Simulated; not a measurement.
**Ge: a changed input and its effect**

System: Ge (P6₃/mmc, 2 atoms in the cell).
Method of run 1: DFT, revPBE, plane waves, PAW, no spin polarisation.

The structure was built on a prototype by a generator; it need not be a known phase. Text and figures count atoms from 1; the logs count them from 0 in places.

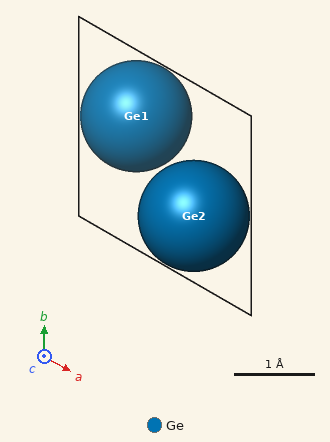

Fig. 1: The input geometry (spheres-only view of the cell of the calculation, along the c axis; atoms are numbered from 1 in the order of the input).

## The input, run 1
```yaml
crystal:
  lattice:
    - [2.5202003676, 0.0, 0.0]
    - [-1.2601001838, 2.182557541, 0.0]
    - [0.0, 0.0, 4.0827245956]
  atoms:
    - { symbol: Ge, position: [0.3333333333, 0.6666666667, 0.25] }
    - { symbol: Ge, position: [0.6666666667, 0.3333333333, 0.75] }
kpoints:
  mp_grid: { grid: [15, 15, 8] }
scf:
  occupations: { method: fermi_dirac, width: 0.05 }
  eigensolver: { kind: davidson }
  convergence: { dr2_threshold: 1.0e-11 }
hamiltonian:
  xc: revpbe
  pseudopotentials: { kind: paw }
output:
  forces: true
  stress: true
relax:
  f_tol: 0.005
  max_steps: 80
  cell: {}
basis:
  precision: f64
```

Command:
```bash
dft run input.yaml --threads 1 --pin off --max-ram 2048MiB --backend cpu --events-out ev --progress --plain --runs-dir out
```

Hardware: 1 thread of Arm Neoverse N1, 24 GiB of memory available, shared host.

## Output, shortened to warnings, some set-up lines, iterations and results (run 1)
```
Basis set: ecut = 420 eV, 451 PW (Γ), exchange–correlation on 36×36×60 points (8 copies of the dense FFT grid, shifted against one another)
Symmetry: 24 space group operations
k-points: 135 of 1800
Initial density: superposition of atomic densities (neutral atoms: chi_scale 0, normalization atom), corrected by the library's trained network
[...]
SCF iter   1: F=—  HF=-8593.669290 eV  |F-HF|=—  |Δ(HF+E_count)|=         —  Δρ=8.47e-3  dr2=1.04e-2  ethr=1.77e-3  ⟨swp⟩=5.3  Hψ=9546  notcnv=0
SCF iter   2: F=—  HF=-8593.667992 eV  |F-HF|=—  |Δ(HF+E_count)|=   1.30e-3  Δρ=5.52e-3  dr2=4.19e-3  ethr=3.73e-5  ⟨swp⟩=2.2  Hψ=4458  notcnv=0  defer=6
SCF iter   3: F=—  HF=-8593.667427 eV  |F-HF|=—  |Δ(HF+E_count)|=   5.64e-4  Δρ=9.74e-4  dr2=1.49e-4  ethr=6.57e-7  ⟨swp⟩=3.0  Hψ=10261  notcnv=0  defer=1
SCF iter   4: F=—  HF=-8593.667200 eV  |F-HF|=—  |Δ(HF+E_count)|=   2.27e-4  Δρ=8.21e-5  dr2=3.49e-7  ethr=5.32e-7  ⟨swp⟩=3.3  Hψ=6314  notcnv=0  defer=1
SCF iter   5: F=—  HF=-8593.667199 eV  |F-HF|=—  |Δ(HF+E_count)|=   1.15e-6  Δρ=4.72e-5  dr2=4.07e-7  ethr=1.24e-9  ⟨swp⟩=4.0  Hψ=7337  notcnv=0
[... 117 lines ...]
SCF iter   7: F=—  HF=-8597.450161 eV  |F-HF|=—  |Δ(HF+E_count)|=  2.82e-10  Δρ=4.50e-7  dr2=5.05e-11  ethr=4.87e-12  ⟨swp⟩=3.0  Hψ=6248  notcnv=0
SCF iter   8: F=—  HF=-8597.450161 eV  |F-HF|=—  |Δ(HF+E_count)|=  9.09e-12  Δρ=2.45e-7  dr2=1.31e-11  ethr=1.00e-12  ⟨swp⟩=2.0  Hψ=4339  notcnv=0
SCF iter   9: F=-8597.450161 eV  HF=-8597.450161 eV  |F-HF|=3.64e-12  |Δ(HF+E_count)|=    0.00e0  Δρ=3.98e-8  dr2=7.78e-13  ethr=1.00e-12  ⟨swp⟩=2.0  Hψ=4339  notcnv=0
SCF 13 converged in 9 iterations: F = -8597.450161 eV  dr2 = 7.78e-13
relax step  13: F+E_penalty+E_count = -8597.45016112 eV  Δ(F+E_penalty+E_count) = -1.262e-3 eV  max|allowed force component| = 1.110e-16 eV/Å  Δτ_max = 0.0000 Å  P = +0.007 …
basis re-selected at this cell: Δ(F+E_penalty+E_count) = -1.262e-3 eV, ΔP = -0.011 GPa vs the last step (what re-selecting the basis moved, of the pressure what is left beyond the Pulay correction that the steps carried, after the strain that the cell walked since its last selection, with what the …
SCF converged after 9 iterations
Free energy (F): -8597.450161 eV
Harris-Foulkes:  -8597.450161 eV  (|F-HF|=3.64e-12)
Internal energy: -8597.442787 eV  (E = F + TS)
E sigma→0 (E₀):  -8597.446474 eV
Entropy (-TS):   -0.007374 eV (-3.687 meV/atom)
Fermi energy:    10.534180 eV
--- Per-component energies (eV) ---
  E_band       = -240.705972
  E_kinetic    = 218.774742
  E_local      = -4324.424159  (includes V_loc(G=0)·N_el)
  E_nonlocal   = 828.779745
  E_hartree    = 1886.464703
  E_xc         = -150.673231
  E_vxc        = -127.969671  (∫ρ·V_xc dr)
  E_paw        = -4039.457746  (= ΣΔE_a)
  E_vpaw       = -608.796662  (= ΣTr[D̂ρ^β])
  E_aug_tail   = 0.000588  (compensation charges beyond the density's cutoff)
  E_ewald      = -3016.646333
  E_core_change = -0.261096  (= ΣΔE_core)
  E_smearing   = -0.007374  (= −TS)
  E_closure    = 0.000000  (closes the sum)
  Σ components = -8597.450161   (vs F -8597.450161, Δ=0.00e0)
--- Forces (eV/Å), atoms counted from 1 ---
  atom   1  Ge    -0.00000000     0.00000000     0.00000000
  atom   2  Ge     0.00000000    -0.00000000    -0.00000000
  max |Σ_I F_I| component: 9.25e-18 eV/Å
--- Stress (GPa, compression-positive) ---
        0.007284       0.000000      -0.000000
        0.000000       0.007284       0.000000
       -0.000000       0.000000       0.005714
  P = ⅓ Tr σ = 0.0068 GPa (0.068 kbar)
--- Relaxed structure (11 steps of the walk, 11 accepted, 2 SCFs on fresh bases) ---
  F+E_penalty+E_count = -8597.45016112 eV   max|allowed force component| = 1.110e-16 eV/Å   (the final SCF, on the basis selected at the relaxed cell)
  cell:  # Å, volume = 39.4352 Å³
    - [2.9935698000890096, 4.5876893500821603e-32, 2.7526136100492963e-33]
    - [-1.4967849000445048, 2.592507494878986, 1.7463296389944556e-17]
[...]
```

For run 2 the input was changed thus:
```diff
-  eigensolver: { kind: davidson }
-  convergence: { dr2_threshold: 1.0e-11 }
-  xc: revpbe
+  xc: pbe
+  write_density: true
+  write_potential: true
+  elf: true
+  volumetric_format: npy
-basis:
-  precision: f64
```

Predict how the results change.

The total energies belong to different methods, so their difference says nothing on which is more stable or more accurate. The volume per atom goes from 19.72 to 19.38 Å³. The functional changes from revPBE to PBE. The SCF takes 65 iterations over all geometry steps against 101. On the same kind of shared host run 2 took about 0.68 times as long.

## Output, shortened to warnings, some set-up lines, iterations and results (run 2)
```
Basis set: ecut = 420 eV, 451 PW (Γ), exchange–correlation on 36×36×60 points (8 copies of the dense FFT grid, shifted against one another)
Symmetry: 24 space group operations
k-points: 135 of 1800
Initial density: superposition of atomic densities (neutral atoms: chi_scale 0, normalization atom), corrected by the library's trained network
[...]
SCF iter   1: F=—  HF=-8585.718196 eV  |F-HF|=—  |Δ(HF+E_count)|=         —  Δρ=7.31e-3  dr2=8.31e-3  ethr=1.77e-3  ⟨swp⟩=5.1  Hψ=10014  notcnv=0
SCF iter   2: F=—  HF=-8585.715558 eV  |F-HF|=—  |Δ(HF+E_count)|=   2.64e-3  Δρ=4.54e-3  dr2=2.87e-3  ethr=2.97e-5  ⟨swp⟩=2.6  Hψ=5458  notcnv=0  defer=5
SCF iter   3: F=—  HF=-8585.714967 eV  |F-HF|=—  |Δ(HF+E_count)|=   5.91e-4  Δρ=1.05e-3  dr2=1.67e-4  ethr=1.03e-5  ⟨swp⟩=1.7  Hψ=3758  notcnv=0  defer=5
SCF iter   4: F=—  HF=-8585.714936 eV  |F-HF|=—  |Δ(HF+E_count)|=   3.09e-5  Δρ=6.53e-5  dr2=2.37e-7  ethr=5.95e-7  ⟨swp⟩=2.0  Hψ=4224  notcnv=0  defer=5
SCF iter   5: F=—  HF=-8585.714928 eV  |F-HF|=—  |Δ(HF+E_count)|=   7.51e-6  Δρ=2.32e-5  dr2=6.52e-8  ethr=8.48e-10  ⟨swp⟩=2.0  Hψ=4270  notcnv=0  defer=5
[... 79 lines ...]
SCF iter   5: F=—  HF=-8589.320157 eV  |F-HF|=—  |Δ(HF+E_count)|=   6.32e-9  Δρ=2.77e-6  dr2=3.41e-9  ethr=3.69e-11  ⟨swp⟩=2.0  Hψ=4108  notcnv=0
SCF iter   6: F=—  HF=-8589.320157 eV  |F-HF|=—  |Δ(HF+E_count)|=  3.58e-10  Δρ=4.28e-7  dr2=4.84e-11  ethr=1.22e-11  ⟨swp⟩=1.9  Hψ=2850  notcnv=0
SCF iter   7: F=-8589.320157 eV  HF=-8589.320157 eV  |F-HF|=3.64e-12  |Δ(HF+E_count)|=  4.37e-11  Δρ=4.95e-8  dr2=1.11e-12  ethr=1.00e-12  ⟨swp⟩=5.0  Hψ=9199  notcnv=0
SCF 12 converged in 7 iterations: F = -8589.320157 eV  dr2 = 1.11e-12
relax step  12: F+E_penalty+E_count = -8589.32015739 eV  Δ(F+E_penalty+E_count) = -1.074e-3 eV  max|allowed force component| = 1.712e-16 eV/Å  Δτ_max = 0.0000 Å  P = -0.008 …
basis re-selected at this cell: Δ(F+E_penalty+E_count) = -1.074e-3 eV, ΔP = -0.024 GPa vs the last step (what re-selecting the basis moved, of the pressure what is left beyond the Pulay correction that the steps carried, after the strain that the cell walked since its last selection, with what the …
SCF converged after 7 iterations
Free energy (F): -8589.320157 eV
Harris-Foulkes:  -8589.320157 eV  (|F-HF|=3.64e-12)
Internal energy: -8589.312773 eV  (E = F + TS)
E sigma→0 (E₀):  -8589.316465 eV
Entropy (-TS):   -0.007384 eV (-3.692 meV/atom)
Fermi energy:    10.697404 eV
--- Per-component energies (eV) ---
  E_band       = -236.158086
  E_kinetic    = 219.661966
  E_local      = -4297.923593  (includes V_loc(G=0)·N_el)
  E_nonlocal   = 829.517624
  E_hartree    = 1876.183652
  E_xc         = -150.966748
  E_vxc        = -128.689284  (∫ρ·V_xc dr)
  E_paw        = -4031.723887  (= ΣΔE_a)
  E_vpaw       = -611.092735  (= ΣTr[D̂ρ^β])
  E_aug_tail   = 0.000621  (compensation charges beyond the density's cutoff)
  E_ewald      = -3034.062407
  E_smearing   = -0.007384  (= −TS)
  E_closure    = 0.000000  (closes the sum)
  Σ components = -8589.320157   (vs F -8589.320157, Δ=0.00e0)
--- Forces (eV/Å), atoms counted from 1 ---
  atom   1  Ge     0.00000000    -0.00000000    -0.00000000
  atom   2  Ge    -0.00000000     0.00000000     0.00000000
  max |Σ_I F_I| component: 3.70e-17 eV/Å
--- Stress (GPa, compression-positive) ---
        0.001291      -0.000000       0.000000
       -0.000000       0.001291      -0.000000
        0.000000      -0.000000      -0.026569
  P = ⅓ Tr σ = -0.0080 GPa (-0.080 kbar)
--- Relaxed structure (10 steps of the walk, 10 accepted, 2 SCFs on fresh bases) ---
  F+E_penalty+E_count = -8589.32015739 eV   max|allowed force component| = 1.712e-16 eV/Å   (the final SCF, on the basis selected at the relaxed cell)
  cell:  # Å, volume = 38.7595 Å³
    - [2.975964318751608, -1.3089251176953163e-32, -6.881534025123241e-34]
    - [-1.487982159375804, 2.5772607007949437, 1.690613073708124e-17]
    - [-1.1148085120859441e-33, 3.1624859588162003e-17, 5.053495465035984]
  atoms:
    - { symbol: Ge, position: [0.3333333333333333, 0.6666666666666666, 0.25000000000000006] }
    - { symbol: Ge, position: [0.6666666666666666, 0.3333333333333333, 0.7500000000000001] }
```

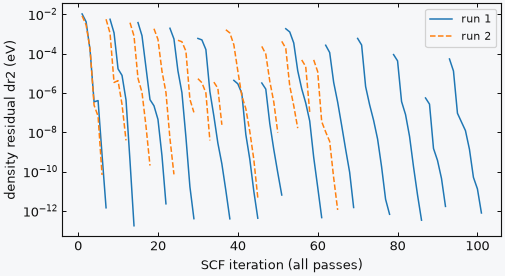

Fig. 2: Convergence of the two runs: density residual dr2 against the SCF iteration. A break in a curve parts two SCF passes. Run 1 takes 101 iterations in all, and run 2 takes 65.

## The two runs side by side

```csv
quantity,run 1,run 2
outcome,converged,converged
free energy per atom (eV),−4298.7251,−4294.6601
"energy per atom, smearing taken to zero (eV)",−4298.7232,−4294.6582
pressure (GPa),0.01,−0.01
volume per atom (Å³),19.72,19.38
largest force (eV/Å),0.000,0.000
SCF iterations,101,65
irreducible k-points,135,135
wall time (shared host),1.7 min,68 s
```
